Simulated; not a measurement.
**Geometry relaxation of V**

- system: V (P6/mmm, 3 atoms in the cell)
- method: DFT, PBEsol, all-electron LAPW, scalar-relativistic, no spin polarisation

It belongs to a series of runs on one base structure; here: omega relaxed under pressure, LAPW. Figures and captions count atoms from 1; the log counts them from 0 in places.

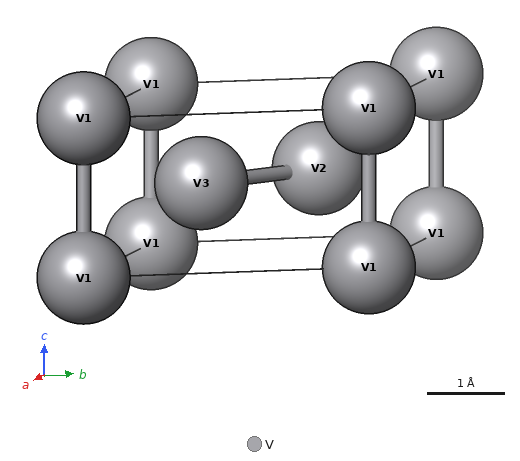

The structure as given in the input (ball-and-stick view of the cell of the calculation, seen slightly off an axis; atoms are numbered from 1 in the order of the input). An atom can appear more than once, as a periodic image. Near neighbours in the periodic cell (some may lie outside the picture): V has 2 V at 2.10 Å; V has 5 V at 2.10 to 2.25 Å.

### Results in brief

```tsv
quantity	value
outcome	converged
space group (tolerance 0.01 Å)	P6/mmm (191)
electrons in bands	63
free energy	−77410.9325 eV
Fermi energy	26.113 eV
pressure	129.99 GPa
final volume	27.64 Å³
largest force (length of the vector) at the end	under 0.001 eV/Å
final cell	a = 3.901 Å, b = 3.901 Å, c = 2.097 Å, α = 90.00°, β = 90.00°, γ = 120.00°
hardware	1 thread of AMD EPYC (Zen 5), 32 GiB of memory available, shared host
wall time	43 s
peak memory	0.72 GiB
```

The run has no spin polarisation, so a magnetic state may lie lower. The cell was relaxed to the target pressure of the input; what is minimised is then the enthalpy E + pV.

### Input
```yaml
crystal:
  lattice:
    - [3.900873395, 0.0, 0.0]
    - [-1.9504366975, 3.378255457, 0.0]
    - [0.0, 0.0, 2.0974930643]
  atoms:
    - { symbol: V, position: [0.0, 0.0, 0.0] }
    - { symbol: V, position: [0.3333333333, 0.6666666667, 0.5] }
    - { symbol: V, position: [0.6666666667, 0.3333333333, 0.5] }
kpoints:
  mp_grid: { grid: [10, 10, 14] }
scf:
  occupations: { method: fermi_dirac, width: 0.05 }
hamiltonian:
  xc: pbesol
  pseudopotentials: { kind: all_electron, lapw: { basis_error: 0.0005 } }
output:
  forces: true
  stress: true
  eigenvalues: true
relax:
  f_tol: 0.005
  max_steps: 12
  cell: { p_target: 130.0, stress_tol: 0.065 }
```

Launched with:
```bash
dft run input.yaml --threads 1 --pin off --max-ram 3584MiB --backend cpu --events-out ev --progress --plain --runs-dir out
```

### The program's output
```
The last accepted step is kept in [file] (removed where the run ends without a failure and the disk answers)
LAPW: plane waves up to 11.224 Å⁻¹, error target 5.0e-4 eV per atom; small_component_spin mean_spin; V in spheres of 1.017 Å, 21 of its electrons in bands, Dirac shells [] (how accurate: hamiltonian.pseudopotentials.lapw.basis_error, Limitations)
Engine: dft, x86_64-unknown-linux-gnu
Pseudopotentials: kind: all_electron
Pseudopotential: V, LAPW, valence charge 21, lapw/all_electron/scalar/gaussian/V, Koelling and Harmon's equation, gaussian nucleus
Functional definition: PBEsol
  exchange = pbesol_x
  correlation = pbesol_c
Crystal: 3 atoms, lattice volume = 27.641 Å³
Basis set: ecut = 479.96686456418405 eV, 661 PW (Γ), exchange–correlation at level 2
Bands: 38, of which v1, the nominal top of the filled ones, is band 32 counted from 1 (31 counted from 0)
Symmetry: 24 space group operations
Space group: P6/mmm (ITA 191), of the structure as read, at distance tolerance 3.0e-5 Å
k-points: 112 of 1400
Non-local potential: V, projectors of the file, none
Initial density: superposition of atomic densities (chi_scale 0.1, normalization cell)
Initial wavefunctions: plane waves of lowest kinetic energy (no species holds an atomic orbital)
Functional: x = pbesol(κ = 0.804, μ = 0.12345679012345678), c = pbesol(β = 0.046)
iter 1 solved again at ethr=6.66e-4 eV; its pass at ethr=1.00e-1 eV (dr2=4.20e-1 eV) is discarded
SCF iter   1: F=—  HF=-77411.481626 eV  |F-HF|=—  |Δ(HF+E_count)|=         —  Δρ=5.35e-2  dr2=4.20e-1  ethr=6.66e-4  ⟨swp⟩=2.4  Hψ=26382  notcnv=0
preconditioner: auto → none  [metal: Δε(μ)=0.002 eV  Ē_g=23.957 eV  σ=0.050 eV  W_gap=0.01  n_scr=8 (ndim 8)  ℏωp=40.6 eV  f_vac=0.000  D(μ)=1.93/eV (n_scr^D=26)  sad-step TF]
SCF iter   2: F=—  HF=-77410.959638 eV  |F-HF|=—  |Δ(HF+E_count)|=   5.22e-1  Δρ=2.11e-2  dr2=1.02e-1  ethr=6.66e-4  ⟨swp⟩=3.0  Hψ=14411  notcnv=0
SCF iter   3: F=—  HF=-77411.033372 eV  |F-HF|=—  |Δ(HF+E_count)|=   7.37e-2  Δρ=3.51e-2  dr2=7.24e-1  ethr=1.62e-4  ⟨swp⟩=2.6  Hψ=13877  notcnv=0  recentre
SCF iter   4: F=—  HF=-77410.946203 eV  |F-HF|=—  |Δ(HF+E_count)|=   8.72e-2  Δρ=1.38e-2  dr2=7.23e-2  ethr=1.62e-4  ⟨swp⟩=2.5  Hψ=13650  notcnv=0
iter 5 solved again at ethr=5.66e-7 eV; its pass at ethr=1.15e-4 eV (dr2=3.56e-4 eV) is discarded
SCF iter   5: F=—  HF=-77410.935470 eV  |F-HF|=—  |Δ(HF+E_count)|=         —  Δρ=1.50e-3  dr2=3.56e-4  ethr=5.66e-7  ⟨swp⟩=2.0  Hψ=20796  notcnv=0
the basis was enlarged: its passes take 814.5 KiB over the memory plan, 1 of 1 planned eigensolver slots
SCF iter   6: F=—  HF=-77410.935392 eV  |F-HF|=—  |Δ(HF+E_count)|=   7.79e-5  Δρ=1.71e-4  dr2=5.64e-6  ethr=5.66e-7  ⟨swp⟩=2.0  Hψ=13087  notcnv=0
SCF iter   7: F=—  HF=-77410.935387 eV  |F-HF|=—  |Δ(HF+E_count)|=   5.40e-6  Δρ=2.42e-5  dr2=6.65e-8  ethr=8.95e-9  ⟨swp⟩=2.9  Hψ=13372  notcnv=0
SCF iter   8: F=-77410.935387 eV  HF=-77410.935387 eV  |F-HF|=8.44e-10  |Δ(HF+E_count)|=   2.60e-9  Δρ=5.00e-6  dr2=3.10e-9  ethr=1.05e-10  ⟨swp⟩=2.5  Hψ=13243  notcnv=0
SCF 1 converged in 8 iterations: F = -77410.935387 eV  dr2 = 3.10e-9
relax step   1: F+E_penalty+E_count = -77410.93538650 eV  Δ(F+E_penalty+E_count) = +0.000e0 eV  max|allowed force component| = 2.220e-16 eV/Å  Δτ_max = 0.0000 Å  P = +129.914 GPa  Ω = 27.641 Å³  (8 SCF iters, accepted)
Crystal: 3 atoms, lattice volume = 27.638 Å³
Basis set: ecut = 480.00809083031095 eV, 661 PW (Γ), exchange–correlation at level 2
Initial density: handed on by an earlier stage of this run
Initial wavefunctions: those handed on with the density
iter 1 solved again at ethr=4.11e-11 eV; its pass at ethr=1.00e-1 eV (dr2=2.59e-8 eV) is discarded
SCF iter   1: F=—  HF=-77410.932499 eV  |F-HF|=—  |Δ(HF+E_count)|=         —  Δρ=1.47e-5  dr2=4.43e-8  ethr=4.11e-11  ⟨swp⟩=4.3  Hψ=24779  notcnv=0
preconditioner: auto → none  [metal: Δε(μ)=0.013 eV  Ē_g=23.984 eV  σ=0.050 eV  W_gap=0.07  n_scr=8 (ndim 8)  ℏωp=40.6 eV  f_vac=0.000  D(μ)=2.27/eV (n_scr^D=32)]
SCF iter   2: F=-77410.932499 eV  HF=-77410.932499 eV  |F-HF|=2.26e-8  |Δ(HF+E_count)|=   1.77e-7  Δρ=5.82e-6  dr2=1.40e-8  ethr=4.11e-11  ⟨swp⟩=3.0  Hψ=13919  notcnv=0
SCF 2 converged in 2 iterations: F = -77410.932499 eV  dr2 = 1.40e-8
relax step   2: F+E_penalty+E_count = -77410.93249869 eV  Δ(F+E_penalty+E_count) = +2.888e-3 eV  max|allowed force component| = 2.961e-16 eV/Å  Δτ_max = 0.0000 Å  P = +129.992 GPa  Ω = 27.638 Å³  (2 SCF iters, accepted)
iter 1 solved again at ethr=2.23e-11 eV; its pass at ethr=1.00e-1 eV (dr2=1.41e-8 eV) is discarded
SCF iter   1: F=—  HF=-77410.932499 eV  |F-HF|=—  |Δ(HF+E_count)|=         —  Δρ=5.83e-6  dr2=1.41e-8  ethr=2.23e-11  ⟨swp⟩=3.1  Hψ=19776  notcnv=0
SCF iter   2: F=—  HF=-77410.932499 eV  |F-HF|=—  |Δ(HF+E_count)|=   2.42e-7  Δρ=2.04e-5  dr2=2.58e-7  ethr=2.23e-11  ⟨swp⟩=3.2  Hψ=13967  notcnv=0
SCF iter   3: F=-77410.932499 eV  HF=-77410.932499 eV  |F-HF|=7.61e-9  |Δ(HF+E_count)|=   3.45e-8  Δρ=3.18e-6  dr2=5.25e-9  ethr=2.23e-11  ⟨swp⟩=2.7  Hψ=13294  notcnv=0
SCF 3 converged in 3 iterations: F = -77410.932499 eV  dr2 = 5.25e-9
relax step   3: F+E_penalty+E_count = -77410.93249904 eV  Δ(F+E_penalty+E_count) = -3.451e-7 eV  max|allowed force component| = 2.220e-16 eV/Å  Δτ_max = 0.0000 Å  P = +129.992 GPa  Ω = 27.638 Å³  stress off target by 4.57e-2 GPa  SCF on the basis re-selected at this cell (its energy is not comparable with the rows above)  (3 SCF iters)
```

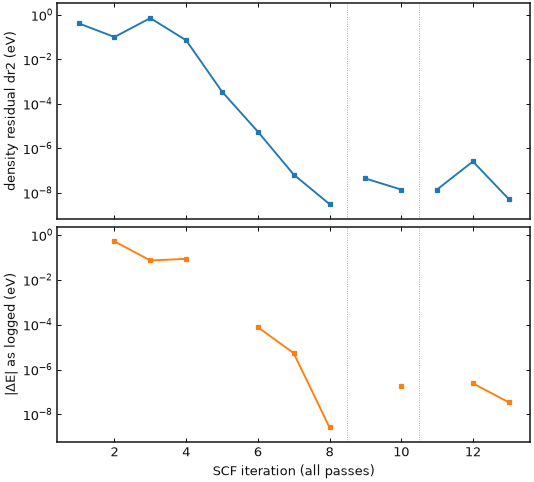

Convergence of the self-consistent field: density residual dr2 and size of the energy change against the SCF iteration. The dotted lines part the SCF passes of the relaxation: geometry steps, rejected trials and re-solves on a re-selected basis. The passes take 8, 2 and 3 iterations.

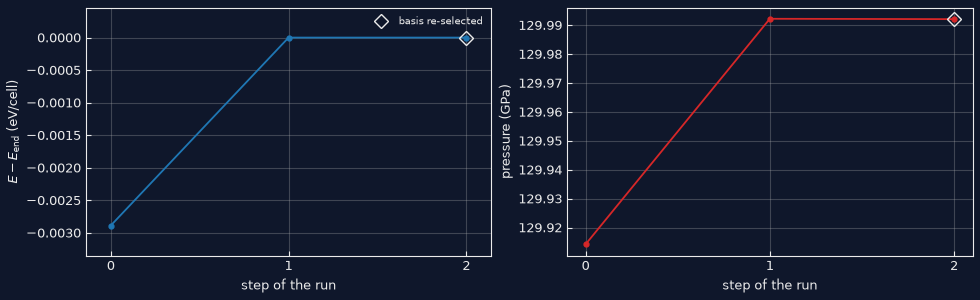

Progress of the relaxation, step by step (the first geometry is step 0 here and step 1 in the log). No atom moves by more than 0.005 Å. The cell doesn't change. The space group stays P6/mmm (No. 191). The energy rises by 2.9 meV per cell of the calculation in 1 geometry step. All forces vanish by symmetry, so only the cell relaxes. The pressure goes from 129.91 to 129.99 GPa. A last SCF at the same geometry on a re-selected plane-wave basis shifts the energy by next to nothing (0.0 meV per cell of the calculation). (Atoms are counted from 1 in the order of the input.)

```
basis re-selected at this cell: Δ(F+E_penalty+E_count) = -3.451e-7 eV, ΔP = -0.000 GPa vs the last step (what re-selecting the basis moved, after the strain that the cell walked since its last selection, with what the two solves' SCF thresholds leave and, on support functions, any second-order correction that the steps lacked; it is no measure of the basis error at this ecutwfc). This SCF's stress stands 4.57e-2 GPa from its target on what of the cell is left free (relax.cell.stress_tol is 6.50e-2 GPa) and its largest allowed force component is 2.22e-16 eV/Å (relax.f_tol is 5.00e-3 eV/Å): within both
SCF converged after 3 iterations
Free energy (F): -77410.932499 eV
Harris-Foulkes:  -77410.932499 eV  (|F-HF|=7.61e-9)
Internal energy: -77410.913824 eV  (E = F + TS)
E sigma→0 (E₀):  -77410.923161 eV
Entropy (-TS):   -0.018675 eV (-6.225 meV/atom)
Fermi energy:    26.112857 eV
--- Per-component energies (eV) ---
  E_band       = -11913.474819
  E_kinetic    = 78289.972703
  E_xc         = -3645.480520
  E_electrostatic = -152055.406006  (all electrons and nuclei)
  E_smearing   = -0.018675  (= −TS)
  E_closure    = 0.000000  (closes the sum)
  E_atoms      = -77387.780964  (free atoms, spherical and without spin; not in F)
  Σ components = -77410.932499   (vs F -77410.932499, Δ=0.00e0)
  Basis errors (estimates in eV, not in F): energy 1.9e-4 per atom: plane waves 1.7e-4 (9.4e-5 summed), levels above the bands 7.1e-37, relativity 3.4e-8, radial functions 2.2e-5, core shells 3.0e-12; eigenvalues (radial functions only) 1.4e-7; not estimated: angular momenta, meshes, grids; target (lapw.basis_error) 5.0e-4; muffin-tin radii V 1.017 Å
--- Forces (eV/Å), atoms counted from 1 ---
  atom   1  V     -0.00000000    -0.00000000     0.00000000
  atom   2  V      0.00000000    -0.00000000     0.00000000
  atom   3  V     -0.00000000     0.00000000    -0.00000000
  max |Σ_I F_I| component: 3.70e-17 eV/Å
--- Stress (GPa, compression-positive) ---
      130.010931       0.000000       0.000000
        0.000000     130.010931       0.000000
        0.000000       0.000000     129.954349
  P = ⅓ Tr σ = 129.9921 GPa (1299.921 kbar)
--- Band table (eV; the first three rows and the last of 112) ---
  k-point 0: bands = ["-568.0856", "-568.0534", "-568.0534", "-468.9349", "-468.9349", "-468.9320", "-468.9320", "-468.9320", "-468.9320", "-468.9264", "-468.8747", "-468.8747", "-37.6768", "-36.9633", "-36.8736", "-11.9498", "-11.9498", "-11.6072", "-11.6072", "-10.0257", "-10.0257", "-9.5627", "-9.1839", "-9.1239", "18.9979", "22.0097", "24.4351", "24.4351", "24.4478", "24.4478", "24.5027", "24.7076", "26.6076", "26.6076", "29.5946", "29.5946", "29.5980", "29.5980"]
  k-point 1: bands = ["-568.0856", "-568.0534", "-568.0534", "-468.9349", "-468.9349", "-468.9320", "-468.9320", "-468.9320", "-468.9320", "-468.9264", "-468.8747", "-468.8747", "-37.6358", "-36.9344", "-36.8404", "-11.9218", "-11.9218", "-11.5688", "-11.5688", "-10.0203", "-10.0203", "-9.7490", "-9.3755", "-9.2984", "19.2117", "22.3348", "24.2925", "24.2925", "24.3658", "24.3658", "24.8892", "25.0386", "26.6327", "26.6327", "29.3657", "29.3657", "29.4951", "29.4951"]
  k-point 2: bands = ["-568.0856", "-568.0534", "-568.0534", "-468.9349", "-468.9349", "-468.9320", "-468.9320", "-468.9320", "-468.9320", "-468.9264", "-468.8747", "-468.8747", "-37.5187", "-36.8532", "-36.7463", "-11.8428", "-11.8428", "-11.4580", "-11.4580", "-10.2574", "-10.0078", "-10.0078", "-9.8998", "-9.7765", "19.8034", "23.2242", "23.8455", "23.8455", "24.1072", "24.1072", "25.9884", "26.0143", "26.7168", "26.7168", "28.7489", "28.7489", "29.3406", "29.3406"]
  k-point 111: bands = ["-568.0856", "-568.0534", "-568.0534", "-468.9349", "-468.9349", "-468.9320", "-468.9320", "-468.9320", "-468.9320", "-468.9264", "-468.8747", "-468.8747", "-36.4837", "-36.4119", "-36.4078", "-12.9604", "-12.7526", "-12.6500", "-11.3045", "-10.8394", "-10.6273", "-10.5382", "-10.5007", "-9.8984", "20.4190", "22.5356", "22.8684", "22.9457", "23.3329", "24.6336", "26.2609", "26.5426", "26.7807", "27.3228", "27.6371", "31.0961", "31.4491", "31.8553"]
--- Relaxed structure (2 steps of the walk, 2 accepted, 1 SCFs on fresh bases) ---
  F+E_penalty+E_count = -77410.93249904 eV   max|allowed force component| = 2.220e-16 eV/Å   (the final SCF, on the basis selected at the relaxed cell)
  cell:  # Å, volume = 27.6375 Å³
    - [3.900779956055326, 0.0, 0.0]
    - [-1.950389978027663, 3.3781745365170583, 0.0]
    - [0.0, 0.0, 2.0973233248405805]
  atoms:
    - { symbol: V, position: [7.599756828470312e-36, 1.1085200122992416e-35, 0.0] }
    - { symbol: V, position: [0.33333333333333326, 0.6666666666666665, 0.5] }
    - { symbol: V, position: [0.6666666666666666, 0.33333333333333326, 0.5] }
```

### Trajectory as extended XYZ (Å, eV, eV/Å), 3 frames, from step=1 to step=3
```
3
Lattice="3.9009 0.0000 0.0000 -1.9504 3.3783 0.0000 0.0000 0.0000 2.0975" Properties=species:S:1:pos:R:3:forces:R:3 step=1 energy=-77410.93539 pressure_GPa=129.91
V     0.0000    0.0000    0.0000    0.0000   0.0000   0.0000
V     0.0000    2.2522    1.0487    0.0000   0.0000   0.0000
V     1.9504    1.1261    1.0487    0.0000   0.0000   0.0000
3
Lattice="3.9008 0.0000 0.0000 -1.9504 3.3782 0.0000 0.0000 0.0000 2.0973" Properties=species:S:1:pos:R:3:forces:R:3 step=2 energy=-77410.93250 pressure_GPa=129.99
V     0.0000    0.0000    0.0000    0.0000   0.0000   0.0000
V     0.0000    2.2521    1.0487    0.0000   0.0000   0.0000
V     1.9504    1.1261    1.0487    0.0000   0.0000   0.0000
3
Lattice="3.9008 0.0000 0.0000 -1.9504 3.3782 0.0000 0.0000 0.0000 2.0973" Properties=species:S:1:pos:R:3:forces:R:3 step=3 energy=-77410.93250 pressure_GPa=129.99
V     0.0000    0.0000    0.0000    0.0000   0.0000   0.0000
V     0.0000    2.2521    1.0487    0.0000   0.0000   0.0000
V     1.9504    1.1261    1.0487    0.0000   0.0000   0.0000
```
